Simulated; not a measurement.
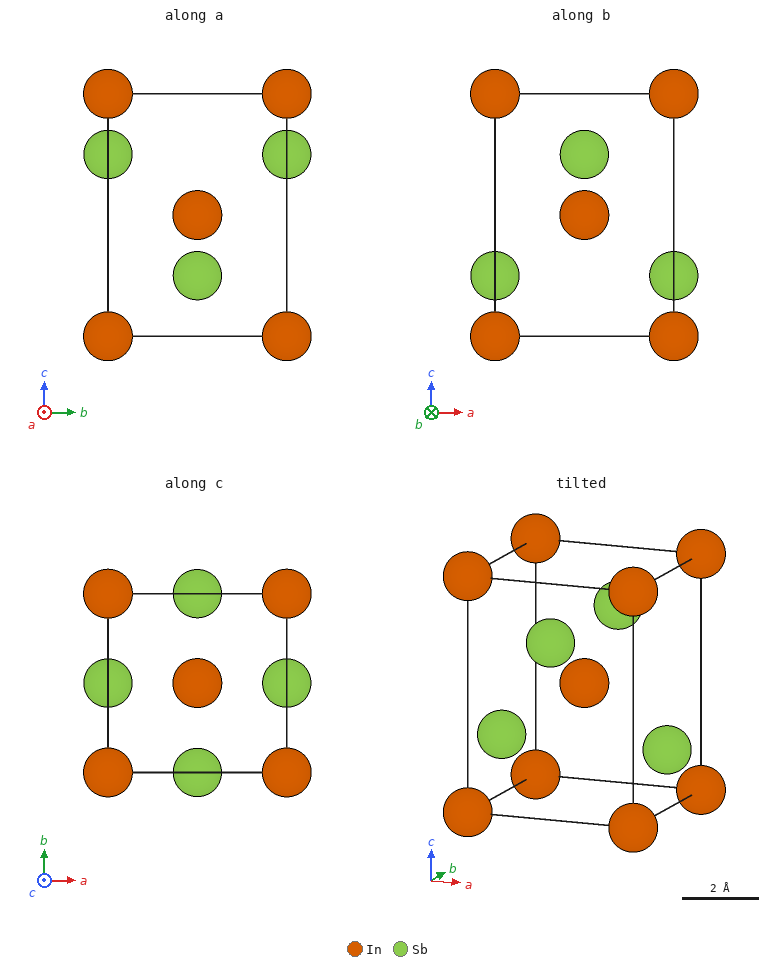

An orthographic spheres-only view of the structure, along the a axis, along the b axis, along the c axis and slightly off an axis. Lines trace the edges of the conventional unit cell.

Lattice parameters: a = 4.7307 Å, b = 4.7307 Å, c = 6.4156 Å, α = 90.000°, β = 90.000°, γ = 90.000°.

Q: From the views, write a CIF with its space group and independent sites.

A:
```cif
data_structure
_symmetry_space_group_name_H-M 'I -4 m 2'
_symmetry_Int_Tables_number 119
_cell_length_a 4.7307
_cell_length_b 4.7307
_cell_length_c 6.4156
_cell_angle_alpha 90.000
_cell_angle_beta 90.000
_cell_angle_gamma 90.000
_cell_volume 143.58
loop_
_atom_site_label
_atom_site_type_symbol
_atom_site_symmetry_multiplicity
_atom_site_Wyckoff_symbol
_atom_site_fract_x
_atom_site_fract_y
_atom_site_fract_z
_atom_site_occupancy
In1 In 2 a 0.0000 0.0000 0.0000 1
Sb1 Sb 2 c 0.5000 0.0000 0.7500 1
```

Provenance: a structure type filled with these elements by a generator (whether the compound takes this form wasn't checked). The cell was then strained or its atoms displaced on purpose. The program was used for an electronic-structure calculation on it.

The r2SCAN single point behind this (2 atoms in its input) took 2.1 s of wall time on 4 threads of Intel Xeon Platinum 8488C (Sapphire Rapids), with a peak memory of 0.65 GiB. Launch command: `dft run input.yaml --threads 4 --pin off --max-ram 4608MiB --backend cpu --events-out ev --progress --plain --runs-dir out`. The host was shared, and the program was a development build.
